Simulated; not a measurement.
Run report: MgO, band-structure calculation

- system: MgO (2 atoms in the cell)
- method: DFT, r2SCAN, plane waves, PAW, no spin polarisation

The structure was built on a prototype by a generator. The geometry comes from this level: r2SCAN (a point of a series of strains). It belongs to a series of runs on one base structure; here: hydrostatic strain -1.3%. Figures and captions count atoms from 1; the log counts them from 0 in places.

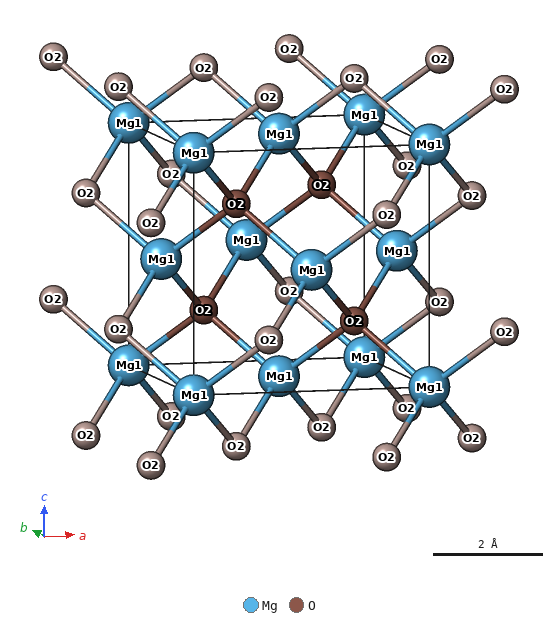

*The input geometry (ball-and-stick view of the cell 4 times as large as that of the calculation, set on its symmetry axes, seen slightly off an axis; neighbours outside the cell are drawn fainter; atoms are numbered from 1 in the order of the input).*

Near neighbours in the crystal (not all of them lie inside the picture): Mg has 4 O at 1.95 Å; O has 4 Mg at 1.95 Å.

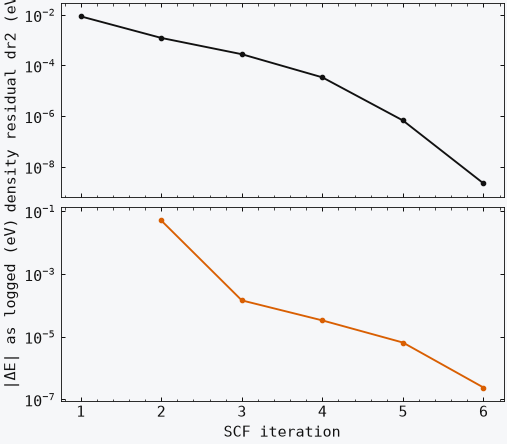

*Convergence of the self-consistent field: density residual dr2 and size of the energy change against the SCF iteration.*

The residual falls at every step.

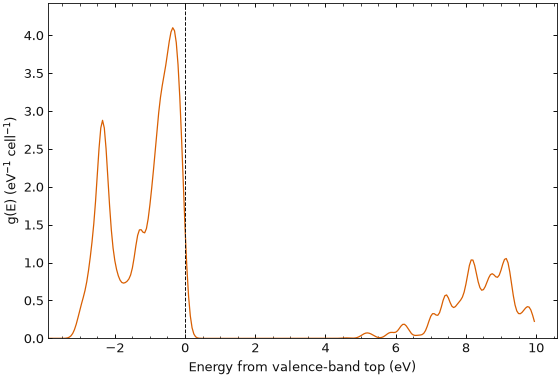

*Density of states (the curve is built from the levels of the k mesh with Gaussians 0.3 eV wide, which also blur the band edges), with energies from the valence-band top.*

There is a gap of 4.58 eV on the k-point mesh. Small ripples come from the finite k-point mesh.

These pictures come from the run below.

### The input
```yaml
crystal:
  lattice:
    - [0.0, 2.2516549871, 2.2516549871]
    - [2.2516549871, 0.0, 2.2516549871]
    - [2.2516549871, 2.2516549871, 0.0]
  atoms:
    - { symbol: Mg, position: [0.0, 0.0, 0.0] }
    - { symbol: O, position: [0.25, 0.25, 0.25] }
kpoints:
  mp_grid: { grid: [10, 10, 10] }
  band_path:
    path:
      - [0.0, 0.0, 0.0]
      - [-0.5, -0.5, 0.0]
      - [-0.375, -0.375, 0.25]
      - [-0.375, 0.0, 0.375]
      - [0.0, 0.0, 0.5]
      - [-0.5, -0.25, 0.25]
    npoints: 1
hamiltonian:
  xc: r2scan
scf:
  occupations: { method: fixed }
  n_extra_bands: 4
output:
  forces: true
  stress: true
  eigenvalues: true
```

### Output
```
scf.n_extra_bands = 4 over 8 filled bands (N_el = 16.0): the run solves 12 bands
Engine: dft, aarch64-unknown-linux-gnu
Pseudopotentials: kind: paw
Pseudopotential: Mg, paw, valence charge 10, recommended cutoff 500 eV (meta_gga), Mg.paw
Pseudopotential: O, paw, valence charge 6, recommended cutoff 500 eV (meta_gga), O.paw
Functional definition: r2SCAN
  parameter k0 = 0.174
  parameter k1 = 0.065
  parameter a1 = 4.9479
  exchange = r2scan_x(k0 = k0, k1 = k1, a1 = a1)
  correlation = r2scan_c
Crystal: 2 atoms, lattice volume = 22.832 Å³
Basis set: ecut = 500 eV, 561 PW (Γ), exchange–correlation on 96×96×96 points (64 copies of the dense FFT grid, shifted against one another)
Bands: 12, of which v1, the nominal top of the filled ones, is band 8 counted from 1 (7 counted from 0)
Symmetry: 24 space group operations
Space group: F-43m (ITA 216), of the structure as read, at distance tolerance 2.8e-5 Å
k-points: 47 of 1000 (time reversal used)
Non-local potential: Mg, projectors of the file, l = 0: 3, l = 1: 2, l = 2: 1
Non-local potential: O, projectors of the file, l = 0: 2, l = 1: 2, l = 2: 1
PAW form: soft (Blöchl's): semilocal exchange-correlation on the pseudo side does not see the compensation charge
PAW frozen core: Mg, regenerated for the run's functional (the file was generated under x = pbe(κ = 0.804, μ = 0.2195149727645171), c = pbe(β = 0.06672455060314922))
PAW frozen core: O, regenerated for the run's functional (the file was generated under x = pbe(κ = 0.804, μ = 0.2195149727645171), c = pbe(β = 0.06672455060314922))
PAW one-centre angular grid: Mg, 302 points (default); XC on 224 Gauss nodes
PAW one-centre angular grid: O, 302 points (default); XC on 160 Gauss nodes
Initial density: superposition of atomic densities (neutral atoms: chi_scale 0, normalization atom), corrected by the library's trained network
Initial wavefunctions: pseudopotential atomic-orbital guess
Functional: x = r2scan, c = r2scan; τ floored in thin density (d = 2e-4 eV/Å³)
SCF iter   1: F=—  HF=-2497.966895 eV  |F-HF|=—  |Δ(HF+E_count)|=         —  Δρ=8.49e-3  dr2=8.77e-3  dr2_τ=7.21e-2  ethr=1.77e-3  ⟨swp⟩=4.7  Hψ=3021  notcnv=0  defer=83
preconditioner: auto → none  [insulator: Δε(μ)=4.637 eV  Ē_g=18.492 eV  n_scr=8 (ndim 8)  ℏωp=22.0 eV  f_vac=0.004  ε∞_Penn≈2.4]
SCF iter   2: F=—  HF=-2498.017773 eV  |F-HF|=—  |Δ(HF+E_count)|=   5.09e-2  Δρ=4.07e-3  dr2=1.23e-3  dr2_τ=2.44e-4  ethr=5.48e-5  ⟨swp⟩=3.0  Hψ=1510  notcnv=0  defer=92
SCF iter   3: F=—  HF=-2498.017917 eV  |F-HF|=—  |Δ(HF+E_count)|=   1.44e-4  Δρ=1.08e-3  dr2=2.79e-4  dr2_τ=3.81e-5  ethr=7.71e-6  ⟨swp⟩=3.0  Hψ=1036  notcnv=0  defer=92
SCF iter   4: F=—  HF=-2498.017884 eV  |F-HF|=—  |Δ(HF+E_count)|=   3.31e-5  Δρ=5.19e-4  dr2=3.39e-5  dr2_τ=5.35e-6  ethr=1.75e-6  ⟨swp⟩=2.0  Hψ=835  notcnv=0  defer=92
SCF iter   5: F=—  HF=-2498.017877 eV  |F-HF|=—  |Δ(HF+E_count)|=   6.52e-6  Δρ=7.62e-5  dr2=6.68e-7  dr2_τ=5.67e-8  ethr=2.12e-7  ⟨swp⟩=2.0  Hψ=687  notcnv=0  defer=3
SCF iter   6: F=-2498.017877 eV  HF=-2498.017877 eV  |F-HF|=1.97e-9  |Δ(HF+E_count)|=   2.40e-7  Δρ=5.12e-6  dr2=2.17e-9  dr2_τ=6.73e-10  ethr=6.25e-10  ⟨swp⟩=7.1  Hψ=2795  notcnv=0
SCF 1 converged in 6 iterations: F = -2498.017877 eV  dr2 = 2.17e-9
  greatest PAW one-centre occupation: 1.000 electrons in one spin orbital (limit 2), on the Mg atom at site 0 (counted from 0), in its partial waves of l = 0
NSCF: frozen V_eff on 6 k-points
SCF converged after 6 iterations
Free energy (F): -2498.017877 eV
Harris-Foulkes:  -2498.017877 eV  (|F-HF|=1.97e-9)
Internal energy: -2498.017877 eV  (E = F + TS)
E sigma→0 (E₀):  -2498.017877 eV
Fermi energy:    4.607586 eV
--- Per-component energies (eV) ---
  E_band       = -347.650922
  E_kinetic    = 255.925348
  E_local      = -1846.169640  (includes V_loc(G=0)·N_el)
  E_nonlocal   = 142.879507
  E_hartree    = 658.452779
  E_xc         = -102.755506
  E_vxc        = -148.520802  (∫ρ·V_xc dr)
  E_paw        = -455.530329  (= ΣΔE_a)
  E_vpaw       = -78.447330  (= ΣTr[D̂ρ^β])
  E_aug_tail   = 0.001010  (compensation charges beyond the density's cutoff)
  E_vtau       = 9.775318  (kinetic-family band-sum trace: ∫τ·v_τ [+ j·A + Jᵃ·Aᵃ] dr)
  E_ewald      = -1150.762897
  E_core_change = -0.058149  (= ΣΔE_core)
  E_smearing   = -0.000000  (= −TS)
  E_closure    = 0.000000  (closes the sum)
  Σ components = -2498.017877   (vs F -2498.017877, Δ=0.00e0)
--- Forces (eV/Å), atoms counted from 1 ---
  atom   1  Mg     0.00000000    -0.00000000     0.00000000
  atom   2  O     -0.00000000     0.00000000    -0.00000000
  max |Σ_I F_I| component: 2.41e-16 eV/Å
--- Stress (GPa, compression-positive) ---
        5.492422       0.000000      -0.000000
       -0.000000       5.492422       0.000000
       -0.000000       0.000000       5.492422
  P = ⅓ Tr σ = 5.4924 GPa (54.924 kbar)
--- Band table (eV; the first three rows and the last of 47) ---
  k-point 0: bands = ["-69.2884", "-34.3866", "-34.3866", "-34.3866", "-12.3465", "4.6076", "4.6076", "4.6076", "9.1887", "23.0343", "23.0343", "23.0343"]
  k-point 1: bands = ["-69.2881", "-34.3917", "-34.3873", "-34.3873", "-12.2809", "4.1510", "4.5896", "4.5896", "9.7354", "22.0681", "22.9935", "22.9935"]
  k-point 2: bands = ["-69.2872", "-34.4050", "-34.3891", "-34.3891", "-12.1054", "3.2263", "4.5433", "4.5433", "10.9263", "20.1749", "22.2794", "22.2794"]
  k-point 46: bands = ["-69.2835", "-34.4313", "-34.4128", "-34.4047", "-11.3896", "2.5732", "3.1733", "3.5827", "13.0047", "17.3834", "20.1915", "20.3359"]
```

### File bands.tsv
```
# k_distance	band_0	band_1	band_2	band_3	band_4	band_5	band_6	band_7	band_8	band_9	band_10	band_11
# fermi_ev = 4.607586
# lock_threshold_ev = 1e-6
# [0, 0, 0] at k_distance = 0.000000
# [-0.5, -0.5, 0] at k_distance = 1.395237
# [-0.375, -0.375, 0.25] at k_distance = 1.888528
# [-0.375, 0, 0.375] at k_distance = 2.742933
# [0, 0, 0.5] at k_distance = 3.597337
# [-0.5, -0.25, 0.25] at k_distance = 4.583919
# levels_relative_to = fermi_ev
# free_energy_ev = -2498.017877
# largest_residual_norms_ev = 2.652e-4 2.797e-4 3.262e-4 3.945e-4 2.082e-3 1.644e-3 9.815e-4 1.586e-3 1.110e-3 3.974e-4 1.169e-3 1.740e-3
0.000000	-73.896010	-38.994191	-38.994191	-38.994191	-16.954079	0.000000	0.000000	0.000000	4.581072	18.426670	18.426670	18.426670
1.395237	-73.891090	-39.047249	-39.012093	-39.012093	-16.002293	-2.589414	-0.753113	-0.753113	7.072962	12.721749	15.967141	18.327851
1.888528	-73.891194	-39.040055	-39.021043	-39.008620	-16.017164	-2.145025	-1.650257	-0.558154	8.338163	12.447813	15.210691	17.407850
2.742933	-73.891194	-39.040055	-39.021043	-39.008620	-16.017164	-2.145025	-1.650257	-0.558154	8.338163	12.447813	15.210691	17.407850
3.597337	-73.892309	-39.046994	-39.001426	-39.001426	-16.221473	-3.107260	-0.182090	-0.182090	9.946039	10.876543	15.879786	15.879786
4.583919	-73.891108	-39.037484	-39.021814	-39.012318	-15.996707	-1.851005	-1.630748	-1.051522	8.569422	12.781560	15.306238	15.709337
```

### Results in brief

| quantity | value |
| --- | --- |
| outcome | converged |
| space group (tolerance 0.01 Å) | F-43m (216) |
| electrons treated | 16 |
| free energy | −2498.0179 eV |
| Fermi energy | 4.608 eV |
| gap on the k-point mesh | 4.58 eV |
| pressure | 5.49 GPa |
| largest force (length of the vector) | under 0.001 eV/Å |
| hardware | 4 threads of an Arm (aarch64) CPU, shared host |
| wall time | 1.4 s (CPU time 4 s) |
| peak memory | 0.33 GiB |

The cell is under a pressure of 5.5 GPa at this level, so it is not at its volume of zero pressure.
